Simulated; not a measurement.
# Geometry relaxation, with input and output: Si

The run: geometry relaxation of Si (P6₁22, 6 atoms in the cell). Method and program: DFT PBE, scalar-relativistic, plane waves, PAW, no spin polarisation.

The structure was made by a generator, so it may or may not be a known phase.

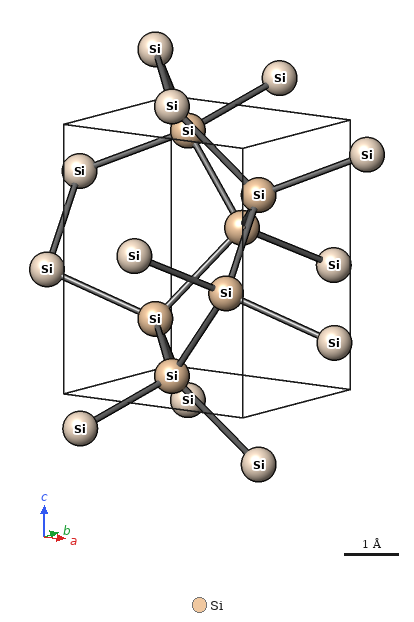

Fig. 1: The input geometry (ball-and-stick view of the cell of the calculation, seen slightly off an axis; neighbours outside the cell are drawn fainter). Near neighbours in the crystal (not all of them lie inside the picture): Si has 4 Si at 2.34 to 2.36 Å.

Input:
```yaml
crystal:
  lattice:
    - [5.4217206858, 0.0, 0.0]
    - [-2.7108603429, 4.6953478462, 0.0]
    - [0.0, 0.0, 5.0727511748]
  atoms:
    - { symbol: Si, position: [0.2325490815, 0.4650981629, 0.25] }
    - { symbol: Si, position: [0.5349018371, 0.7674509185, 0.5833333333] }
    - { symbol: Si, position: [0.2325490815, 0.7674509185, 0.9166666667] }
    - { symbol: Si, position: [0.7674509185, 0.5349018371, 0.75] }
    - { symbol: Si, position: [0.4650981629, 0.2325490815, 0.0833333333] }
    - { symbol: Si, position: [0.7674509185, 0.2325490815, 0.4166666667] }
basis:
  ecutwfc: 420
kpoints:
  mp_grid: { grid: [6, 6, 6] }
hamiltonian:
  xc: pbe
scf:
  occupations: { method: gaussian, width: 0.02 }
output:
  forces: true
  stress: true
  eigenvalues: true
  write_density: true
  write_potential: true
  elf: true
  volumetric_format: npy
relax:
  adjacent_minimum: "off"
  f_tol: 0.01
  max_steps: 30
  cell: { stress_tol: 0.1, fix: [volume] }
```

Run on 1 thread of Arm Neoverse V2, 24 GiB of memory available, shared host.

Launch command:
```bash
dft run input.yaml --threads 1 --pin off --max-ram 2560MiB --backend cpu --events-out ev --progress --plain --runs-dir out
```

The program's output:
```
Engine: dft, aarch64-unknown-linux-gnu
Pseudopotentials: kind: paw
Pseudopotential: Si, paw, valence charge 4, recommended cutoff 420 eV (normal), Si.paw
Functional definition: PBE
  parameter kappa = 0.804
  parameter beta = 0.06672455060314922
  exchange = pbe_x(kappa = kappa, mu = beta*pi^2/3)
  correlation = pbe_c(beta = beta)
Crystal: 6 atoms, lattice volume = 129.136 Å³
Basis set: ecut = 420 eV, 2495 PW (Γ), exchange–correlation on 80×80×72 points (8 copies of the dense FFT grid, shifted against one another)
Bands: 18, of which v1, the nominal top of the filled ones, is band 12 counted from 1 (11 counted from 0)
Symmetry: 12 space group operations
Space group: P6122 (ITA 178), of the structure as read, at distance tolerance 5.1e-5 Å
k-points: 28 of 216 (time reversal used)
Non-local potential: Si, projectors of the file, l = 0: 2, l = 1: 2, l = 2: 2
PAW form: soft (Blöchl's): semilocal exchange-correlation on the pseudo side does not see the compensation charge
PAW one-centre angular grid: Si, 110 points (default); XC on 64 Gauss nodes
Initial density: superposition of atomic densities (neutral atoms: chi_scale 0, normalization atom), corrected by the library's trained network
Initial wavefunctions: pseudopotential atomic-orbital guess
Functional: x = pbe(κ = 0.804, μ = 0.2195149727645171), c = pbe(β = 0.06672455060314922)
SCF iter   1: F=—  HF=-3814.508962 eV  |F-HF|=—  |Δ(HF+E_count)|=         —  Δρ=1.55e-3  dr2=5.53e-3  ethr=1.77e-3  ⟨swp⟩=7.2  Hψ=3341  notcnv=0
preconditioner: auto → Resta (q_TF=auto, 2.061 Å⁻¹)  ε∞=5.2  [insulator: Δε(μ)=1.459 eV  Ē_g=7.813 eV  σ=0.020 eV  W_gap=1.00  n_scr=20 (ndim 8)  ℏωp=16.0 eV  f_vac=0.000  D(μ)=0.00/eV (n_scr^D=0)  ε∞_Penn≈5.2]
SCF iter   2: F=—  HF=-3814.511202 eV  |F-HF|=—  |Δ(HF+E_count)|=   2.24e-3  Δρ=9.86e-4  dr2=2.65e-3  ethr=2.30e-5  ⟨swp⟩=2.0  Hψ=1159  notcnv=0  defer=42
SCF iter   3: F=—  HF=-3814.512842 eV  |F-HF|=—  |Δ(HF+E_count)|=   1.64e-3  Δρ=2.60e-4  dr2=8.75e-5  ethr=1.10e-5  ⟨swp⟩=2.2  Hψ=899  notcnv=0  defer=42
SCF iter   4: F=—  HF=-3814.513036 eV  |F-HF|=—  |Δ(HF+E_count)|=   1.94e-4  Δρ=8.73e-5  dr2=1.32e-5  ethr=3.65e-7  ⟨swp⟩=2.1  Hψ=769  notcnv=0  defer=42
SCF iter   5: F=—  HF=-3814.513073 eV  |F-HF|=—  |Δ(HF+E_count)|=   3.71e-5  Δρ=1.29e-5  dr2=1.88e-7  ethr=5.52e-8  ⟨swp⟩=2.0  Hψ=788  notcnv=0  defer=42
SCF iter   6: F=-3814.513074 eV  HF=-3814.513074 eV  |F-HF|=1.84e-8  |Δ(HF+E_count)|=   3.73e-7  Δρ=2.01e-6  dr2=7.61e-9  ethr=4.17e-10  ⟨swp⟩=13.7  Hψ=4143  notcnv=0
SCF 1 converged in 6 iterations: F = -3814.513074 eV  dr2 = 7.61e-9
  greatest PAW one-centre occupation: 0.638 electrons in one spin orbital (limit 2), on the Si atom at site 3 (counted from 0), in its partial waves of l = 0
relax step   1: F+E_penalty+E_count = -3814.51307354 eV  Δ(F+E_penalty+E_count) = +0.000e0 eV  max|allowed force component| = 6.210e-2 eV/Å  Δτ_max = 0.0000 Å  P = +2.679 GPa  Ω = 129.136 Å³  fix = [volume]  reactions: volume +2.679 GPa  (6 SCF iters, dr2 threshold 1.00e-7 eV, accepted)
Initial density: handed on by an earlier stage of this run
Initial wavefunctions: those handed on with the density
iter 1 solved again at ethr=1.07e-6 eV; its pass at ethr=3.10e-3 eV (dr2=2.58e-4 eV) is discarded
SCF iter   1: F=—  HF=-3814.514302 eV  |F-HF|=—  |Δ(HF+E_count)|=         —  Δρ=4.69e-4  dr2=2.57e-4  ethr=1.07e-6  ⟨swp⟩=2.9  Hψ=3477  notcnv=0
preconditioner: auto → Resta (q_TF=auto, 2.061 Å⁻¹)  ε∞=5.2  [insulator: Δε(μ)=1.448 eV  Ē_g=7.807 eV  σ=0.020 eV  W_gap=1.00  n_scr=20 (ndim 8)  ℏωp=16.0 eV  f_vac=0.000  D(μ)=0.00/eV (n_scr^D=0)  ε∞_Penn≈5.2]
SCF iter   2: F=—  HF=-3814.514283 eV  |F-HF|=—  |Δ(HF+E_count)|=   1.90e-5  Δρ=2.57e-4  dr2=6.44e-5  ethr=1.07e-6  ⟨swp⟩=1.0  Hψ=504  notcnv=0
SCF iter   3: F=—  HF=-3814.514318 eV  |F-HF|=—  |Δ(HF+E_count)|=   3.47e-5  Δρ=3.19e-5  dr2=9.76e-7  ethr=2.68e-7  ⟨swp⟩=2.2  Hψ=795  notcnv=0
SCF iter   4: F=-3814.514318 eV  HF=-3814.514318 eV  |F-HF|=3.84e-8  |Δ(HF+E_count)|=   5.29e-7  Δρ=3.61e-6  dr2=2.62e-8  ethr=1.00e-9  ⟨swp⟩=10.6  Hψ=3984  notcnv=0
SCF 2 converged in 4 iterations: F = -3814.514318 eV  dr2 = 2.62e-8
  greatest PAW one-centre occupation: 0.638 electrons in one spin orbital (limit 2), on the Si atom at site 4 (counted from 0), in its partial waves of l = 0
relax step   2: F+E_penalty+E_count = -3814.51431811 eV  Δ(F+E_penalty+E_count) = -1.245e-3 eV  max|allowed force component| = 1.724e-2 eV/Å  Δτ_max = 0.0044 Å  P = +2.582 GPa  Ω = 129.136 Å³  energy of the carried Pulay correction = +5.443e-18 eV  fix = [volume]  reactions: volume +2.582 GPa  (4 SCF iters, dr2 threshold 2.41e-7 eV, accepted)
iter 1 solved again at ethr=4.00e-8 eV; its pass at ethr=3.10e-3 eV (dr2=9.61e-6 eV) is discarded
SCF iter   1: F=—  HF=-3814.514332 eV  |F-HF|=—  |Δ(HF+E_count)|=         —  Δρ=8.44e-5  dr2=1.18e-5  ethr=4.00e-8  ⟨swp⟩=2.7  Hψ=3263  notcnv=0
preconditioner: auto → Resta (q_TF=auto, 2.061 Å⁻¹)  ε∞=5.2  [insulator: Δε(μ)=1.449 eV  Ē_g=7.807 eV  σ=0.020 eV  W_gap=1.00  n_scr=20 (ndim 8)  ℏωp=16.0 eV  f_vac=0.000  D(μ)=0.00/eV (n_scr^D=0)  ε∞_Penn≈5.2]
SCF iter   2: F=—  HF=-3814.514363 eV  |F-HF|=—  |Δ(HF+E_count)|=   3.14e-5  Δρ=4.18e-5  dr2=2.38e-6  ethr=4.00e-8  ⟨swp⟩=2.1  Hψ=782  notcnv=0
SCF iter   3: F=—  HF=-3814.514363 eV  |F-HF|=—  |Δ(HF+E_count)|=   3.92e-7  Δρ=5.27e-6  dr2=3.36e-8  ethr=9.93e-9  ⟨swp⟩=2.6  Hψ=770  notcnv=0
SCF iter   4: F=-3814.514363 eV  HF=-3814.514363 eV  |F-HF|=1.71e-9  |Δ(HF+E_count)|=   2.38e-8  Δρ=7.25e-7  dr2=9.80e-10  ethr=7.74e-11  ⟨swp⟩=8.5  Hψ=3113  notcnv=0
SCF 3 converged in 4 iterations: F = -3814.514363 eV  dr2 = 9.80e-10
relax step   3: F+E_penalty+E_count = -3814.51436282 eV  Δ(F+E_penalty+E_count) = -4.471e-5 eV  max|allowed force component| = 1.061e-3 eV/Å  Δτ_max = 0.0009 Å  P = +2.567 GPa  Ω = 129.136 Å³  fix = [volume]  reactions: volume +2.567 GPa  (4 SCF iters, dr2 threshold 1.86e-8 eV, accepted)
Initial wavefunctions: pseudopotential atomic-orbital guess (no wavefunctions were taken with the density)
iter 1 solved again at ethr=7.39e-8 eV; its pass at ethr=3.10e-3 eV (dr2=1.77e-5 eV) is discarded
SCF iter   1: F=—  HF=-3814.514340 eV  |F-HF|=—  |Δ(HF+E_count)|=         —  Δρ=3.85e-6  dr2=3.08e-9  ethr=7.39e-8  ⟨swp⟩=3.7  Hψ=4910  notcnv=0
eigensolver tolerance schedule: the retry pair's looser diagonalisation over-reported the residual by 5755.35 of it (diagonalisation noise at 0.16 of the residual, at the tolerance the schedule requests for it); recorded, not acted on — ethr = c·dr2/N_el stays at c = 1.0e-1
SCF iter   2: F=—  HF=-3814.514374 eV  |F-HF|=—  |Δ(HF+E_count)|=   3.45e-5  Δρ=1.86e-6  dr2=9.25e-10  ethr=1.28e-11  ⟨swp⟩=3.1  Hψ=1169  notcnv=0
SCF iter   3: F=—  HF=-3814.514374 eV  |F-HF|=—  |Δ(HF+E_count)|=   1.80e-8  Δρ=7.97e-7  dr2=2.74e-10  ethr=3.85e-12  ⟨swp⟩=2.8  Hψ=925  notcnv=0
SCF iter   4: F=-3814.514374 eV  HF=-3814.514374 eV  |F-HF|=7.73e-11  |Δ(HF+E_count)|=   3.58e-9  Δρ=1.18e-7  dr2=1.30e-11  ethr=1.00e-12  ⟨swp⟩=7.3  Hψ=2640  notcnv=0
SCF 4 converged in 4 iterations: F = -3814.514374 eV  dr2 = 1.30e-11
relax step   4: F+E_penalty+E_count = -3814.51437425 eV  Δ(F+E_penalty+E_count) = -1.143e-5 eV  max|allowed force component| = 1.046e-3 eV/Å  Δτ_max = 0.0000 Å  P = +2.568 GPa  Ω = 129.136 Å³  fix = [volume]  reactions: volume +2.568 GPa  stress off target by 7.09e-3 GPa on what of the cell is left free  SCF on the basis re-selected at this cell (its energy is not comparable with the rows above)  (4 SCF iters)
```

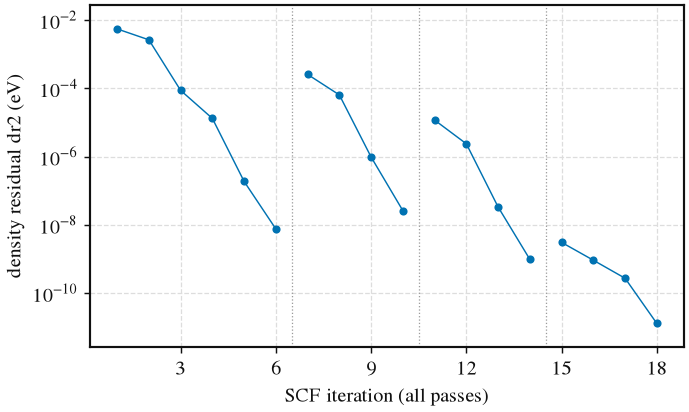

Fig. 2: Convergence of the self-consistent field: density residual dr2 against the SCF iteration. The dotted lines part the SCF passes of the relaxation: geometry steps, rejected trials and re-solves on a re-selected basis. The passes take 6, 4, 4 and 4 iterations.

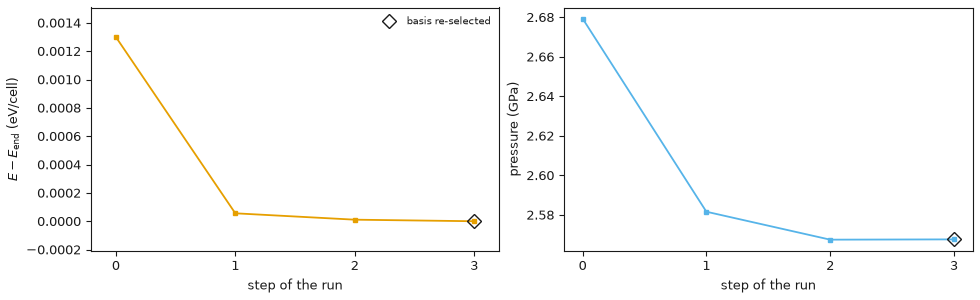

Fig. 3: Progress of the relaxation, step by step (the first geometry is step 0 here and step 1 in the log). Over 2 geometry steps the energy falls by 1.3 meV per cell of the calculation. The largest force component goes from 0.062 to 0.001 eV/Å. Pressure: 2.68 GPa at the start and 2.57 GPa at the end. The largest moves relative to the cell, 0.005 Å, are those of Si1, Si2, Si3, Si4, Si5 and Si6. The space group stays P6_122 (No. 178). A last SCF at the same geometry on a re-selected plane-wave basis shifts the energy by next to nothing (0.0 meV per cell of the calculation). (Atoms are counted from 1 in the order of the input.)

```
basis re-selected at this cell: Δ(F+E_penalty+E_count) = -1.143e-5 eV, ΔP = +0.000 GPa vs the last step (what re-selecting the basis moved, of the pressure what is left beyond the Pulay correction that the steps carried, after the strain that the cell walked since its last selection, with what the two solves' SCF thresholds leave and, on support functions, any second-order correction that the steps lacked; it is no measure of the basis error at this ecutwfc). This SCF's stress stands 7.09e-3 GPa from its target on what of the cell is left free (relax.cell.stress_tol is 1.00e-1 GPa) and its largest allowed force component is 1.05e-3 eV/Å (relax.f_tol is 1.00e-2 eV/Å): within both
SCF converged after 4 iterations
Free energy (F): -3814.514374 eV
Harris-Foulkes:  -3814.514374 eV  (|F-HF|=7.73e-11)
Internal energy: -3814.514374 eV  (E = F + TS)
E sigma→0 (E₀):  -3814.514374 eV
Fermi energy:    5.454229 eV
--- Per-component energies (eV) ---
  E_band       = 11.080287
  E_kinetic    = 242.537623
  E_local      = -238.157244  (includes V_loc(G=0)·N_el)
  E_nonlocal   = 156.579567
  E_hartree    = 72.819418
  E_xc         = -331.332971
  E_vxc        = -280.637753  (∫ρ·V_xc dr)
  E_paw        = -3076.763114  (= ΣΔE_a)
  E_vpaw       = -14.880789  (= ΣTr[D̂ρ^β])
  E_aug_tail   = 0.000037  (compensation charges beyond the density's cutoff)
  E_ewald      = -640.197690
  E_smearing   = -0.000000  (= −TS)
  E_closure    = 0.000000  (closes the sum)
  Σ components = -3814.514374   (vs F -3814.514374, Δ=0.00e0)
--- Forces (eV/Å), atoms counted from 1 ---
  atom   1  Si     0.00000000     0.00104639    -0.00000000
  atom   2  Si    -0.00090620    -0.00052320    -0.00000000
  atom   3  Si     0.00090620    -0.00052320    -0.00000000
  atom   4  Si    -0.00000000    -0.00104639     0.00000000
  atom   5  Si     0.00090620     0.00052320    -0.00000000
  atom   6  Si    -0.00090620     0.00052320     0.00000000
  max |Σ_I F_I| component: 1.11e-16 eV/Å
--- Stress (GPa, compression-positive) ---
        2.571138       0.000000       0.000000
        0.000000       2.571138      -0.000000
        0.000000       0.000000       2.560503
  P = ⅓ Tr σ = 2.5676 GPa (25.676 kbar)
--- Band table (eV; the first three rows and the last of 28) ---
  k-point 0: bands = ["-6.4080", "-2.0274", "-2.0274", "-1.7558", "-0.6034", "-0.6034", "2.5039", "2.5039", "2.6399", "3.6078", "3.7828", "3.7828", "6.8070", "6.8070", "7.4408", "7.7447", "8.0330", "8.0330"]
  k-point 1: bands = ["-6.2691", "-3.1903", "-1.6372", "-0.9709", "-0.5822", "-0.5064", "2.3956", "2.6572", "2.6834", "2.7154", "3.1871", "4.4021", "6.1786", "7.1459", "7.6731", "7.8971", "8.4044", "8.6214"]
  k-point 2: bands = ["-5.8564", "-4.2766", "-1.3059", "-0.5896", "-0.2961", "-0.2763", "1.9136", "2.4208", "2.4537", "2.6648", "2.8785", "3.9249", "6.6572", "6.7487", "7.2820", "8.6897", "9.8808", "9.9721"]
  k-point 27: bands = ["-4.0441", "-4.0441", "-3.6089", "-3.6089", "-0.2792", "-0.2792", "3.3131", "3.3131", "3.7064", "3.7064", "4.2057", "4.2057", "7.9052", "7.9052", "9.0154", "9.0154", "9.3459", "9.3459"]
--- Relaxed structure (3 steps of the walk, 3 accepted, 1 SCFs on fresh bases) ---
  F+E_penalty+E_count = -3814.51437425 eV   max|allowed force component| = 1.046e-3 eV/Å   (the final SCF, on the basis selected at the relaxed cell)
  cell:  # Å, volume = 129.1363 Å³
    - [5.432823010945155, -4.1002950066594e-19, -1.6526648437901366e-33]
    - [-2.7164115054725775, 4.704962741743167, -2.811427330541834e-33]
    - [-1.5462909311759066e-33, -3.930156116738763e-33, 5.052039369355503]
  atoms:
    - { symbol: Si, position: [0.23198542841040748, 0.46397085682081496, 0.24999999999999997] }
    - { symbol: Si, position: [0.5360291431791854, 0.7680145715895929, 0.5833333333333334] }
    - { symbol: Si, position: [0.2319854284104075, 0.7680145715895929, 0.9166666666666666] }
    - { symbol: Si, position: [0.7680145715895926, 0.5360291431791853, 0.7499999999999999] }
    - { symbol: Si, position: [0.4639708568208149, 0.23198542841040748, 0.08333333333333336] }
    - { symbol: Si, position: [0.7680145715895929, 0.23198542841040748, 0.4166666666666667] }
```

Trajectory as extended XYZ (Å, eV, eV/Å), 4 frames, from step=1 to step=4:
```
6
Lattice="5.4217 0.0000 0.0000 -2.7109 4.6953 0.0000 0.0000 0.0000 5.0728" Properties=species:S:1:pos:R:3:forces:R:3 step=1 energy=-3814.51307 pressure_GPa=2.68
Si    0.0000    2.1838    1.2682    0.0000  -0.0621   0.0000
Si    0.8196    3.6034    2.9591    0.0538   0.0311   0.0000
Si   -0.8196    3.6034    4.6500   -0.0538   0.0311   0.0000
Si    2.7109    2.5116    3.8046    0.0000   0.0621   0.0000
Si    1.8912    1.0919    0.4227   -0.0538  -0.0311   0.0000
Si    3.5305    1.0919    2.1136    0.0538  -0.0311   0.0000
6
Lattice="5.4328 0.0000 0.0000 -2.7164 4.7050 0.0000 0.0000 0.0000 5.0520" Properties=species:S:1:pos:R:3:forces:R:3 step=2 energy=-3814.51432 pressure_GPa=2.58
Si    0.0000    2.1839    1.2630    0.0000  -0.0172   0.0000
Si    0.8251    3.6130    2.9470    0.0149   0.0086   0.0000
Si   -0.8251    3.6130    4.6310   -0.0149   0.0086   0.0000
Si    2.7164    2.5211    3.7890    0.0000   0.0172   0.0000
Si    1.8913    1.0919    0.4210   -0.0149  -0.0086   0.0000
Si    3.5415    1.0919    2.1050    0.0149  -0.0086   0.0000
6
Lattice="5.4328 0.0000 0.0000 -2.7164 4.7050 0.0000 0.0000 0.0000 5.0520" Properties=species:S:1:pos:R:3:forces:R:3 step=3 energy=-3814.51436 pressure_GPa=2.57
Si    0.0000    2.1830    1.2630    0.0000   0.0011   0.0000
Si    0.8259    3.6135    2.9470   -0.0009  -0.0005   0.0000
Si   -0.8259    3.6135    4.6310    0.0009  -0.0005   0.0000
Si    2.7164    2.5220    3.7890    0.0000  -0.0011   0.0000
Si    1.8905    1.0915    0.4210    0.0009   0.0005   0.0000
Si    3.5423    1.0915    2.1050   -0.0009   0.0005   0.0000
6
Lattice="5.4328 0.0000 0.0000 -2.7164 4.7050 0.0000 0.0000 0.0000 5.0520" Properties=species:S:1:pos:R:3:forces:R:3 step=4 energy=-3814.51437 pressure_GPa=2.57
Si    0.0000    2.1830    1.2630    0.0000   0.0010   0.0000
Si    0.8259    3.6135    2.9470   -0.0009  -0.0005   0.0000
Si   -0.8259    3.6135    4.6310    0.0009  -0.0005   0.0000
Si    2.7164    2.5220    3.7890    0.0000  -0.0010   0.0000
Si    1.8905    1.0915    0.4210    0.0009   0.0005   0.0000
Si    3.5423    1.0915    2.1050   -0.0009   0.0005   0.0000
```

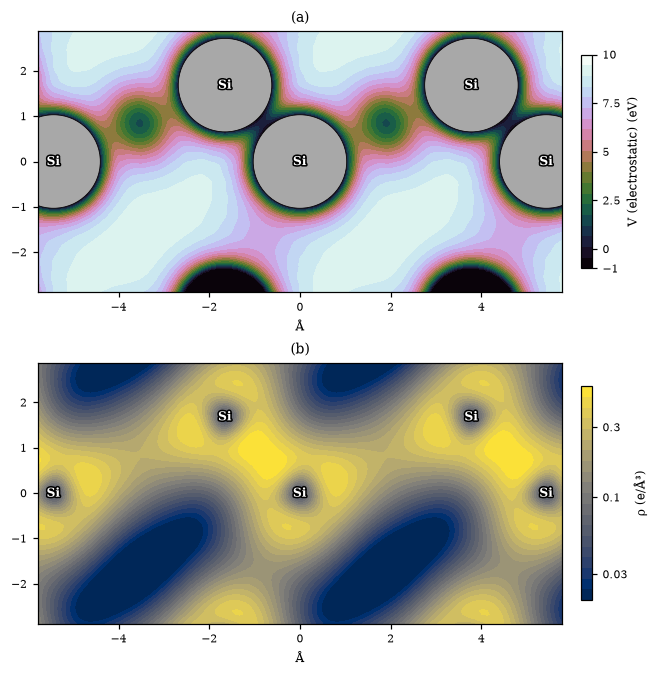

Fig. 4: (a) electrostatic potential (local pseudopotential plus Hartree) felt by an electron; (b) valence electron density on the (010) plane of the conventional cell. Grey discs, where drawn, cover atomic cores. The section cuts through Si sites. Si–Si (2.36 Å): ρ is about 0.56 e/Å³ halfway, a local maximum along the line. Away from the nuclei the density in this plane falls to 0.01 e/Å³ at its lowest. Outside the cores the potential energy rises away from the atoms and is highest about 2.5 Å from the nearest atoms; outside the discs it spans about 10 eV, and its zero is arbitrary. The fields are those of the smooth PAW valence density.

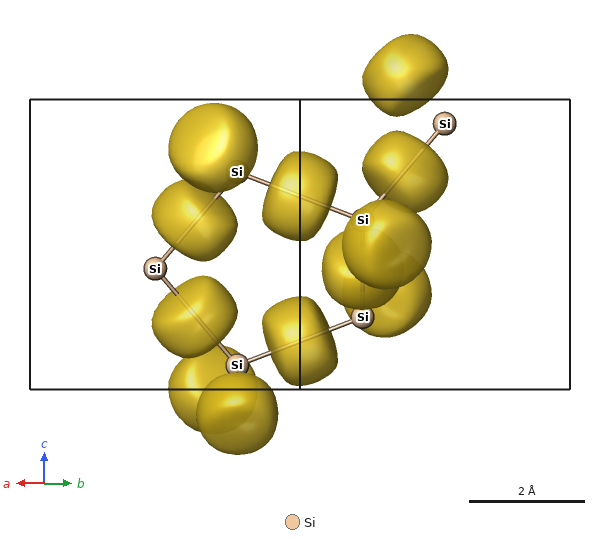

Fig. 5: Isosurface of the electron localisation function at 0.75 (yellow), seen along [110]. Core shells and regions of very low density are left out. Sticks mark near contacts. The outline is the cell set on symmetry axes. The ELF exceeds this value in twelve regions between bonded Si–Si atoms (shared pairs), counted in one cell of 6 atoms. Profiles from the grid: Si–Si (2.34 Å): the ELF peaks at about 0.95 between the atoms (a shared electron pair).

Summary:

```json
{"quantity": "outcome", "value": "converged"}
{"quantity": "space group (tolerance 0.01 Å)", "value": "P6₁22 (178)"}
{"quantity": "electrons treated", "value": "24"}
{"quantity": "free energy", "value": "−3814.5144 eV"}
{"quantity": "Fermi energy", "value": "5.454 eV"}
{"quantity": "gap on the k-point mesh", "value": "1.45 eV"}
{"quantity": "pressure", "value": "2.57 GPa"}
{"quantity": "final volume", "value": "129.14 Å³"}
{"quantity": "largest force (length of the vector) at the end", "value": "0.001 eV/Å"}
{"quantity": "final cell", "value": "a = 5.433 Å, b = 5.433 Å, c = 5.052 Å, α = 90.00°, β = 90.00°, γ = 120.00°"}
{"quantity": "wall time", "value": "22 s"}
{"quantity": "peak memory", "value": "0.34 GiB"}
```
